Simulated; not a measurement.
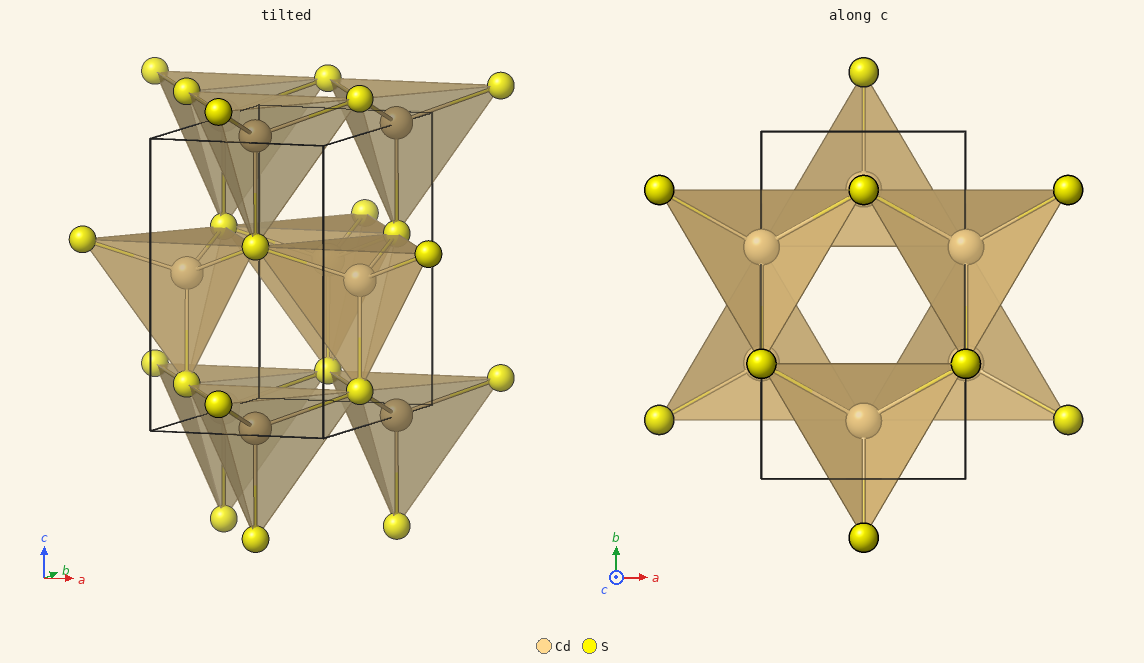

Polyhedral drawing of the structure, looking slightly off an axis and along the c axis. One conventional unit cell is framed, with atoms on its boundary repeated. A few atoms beyond the faces are included.

CdS, space group Cmc2_1 (No. 36), a = 4.242 Å, b = 7.213 Å, c = 6.766 Å, α = 90.00°, β = 90.00°, γ = 90.00°. The structure comes from a structure type filled with these elements by a generator (whether the compound takes this form wasn't checked). The cell was then strained or its atoms displaced on purpose. The program was used for an electronic-structure calculation on it.

This one geometry was computed with an electronic-structure code (DFT, plane waves, PAW) at three levels of theory: r2SCAN, PBE and HSE06. It was relaxed with r2SCAN and then strained.

How does the band gap change with the level of theory?

PBE: a gap of 1.11 eV, direct; r2SCAN: a gap of 1.57 eV, direct; HSE06: a gap of 2.13 eV, direct.

Collect the results in a table.

| level | cutoff (eV) | k-mesh of the run's cell | gap (eV) | pressure (GPa) |
| --- | --- | --- | --- | --- |
| r2SCAN | 500 | 12×12×4 | 1.57 | -1.1 |
| PBE | 420 | 12×12×4 | 1.11 | 0.3 |
| HSE06 | 420 | 6×6×4 | 2.13 | -0.9 |

Gaps are taken on the k-mesh, the band path or extra points of each run.

Wall-clock times with 4 atoms in the input: PBE single point, 8.1 s; r2SCAN single point, 21 s; HSE06 single point, 92 s. They ran on 4 threads (processor not recorded). Each time covers all that its run computed. The program was a development build.
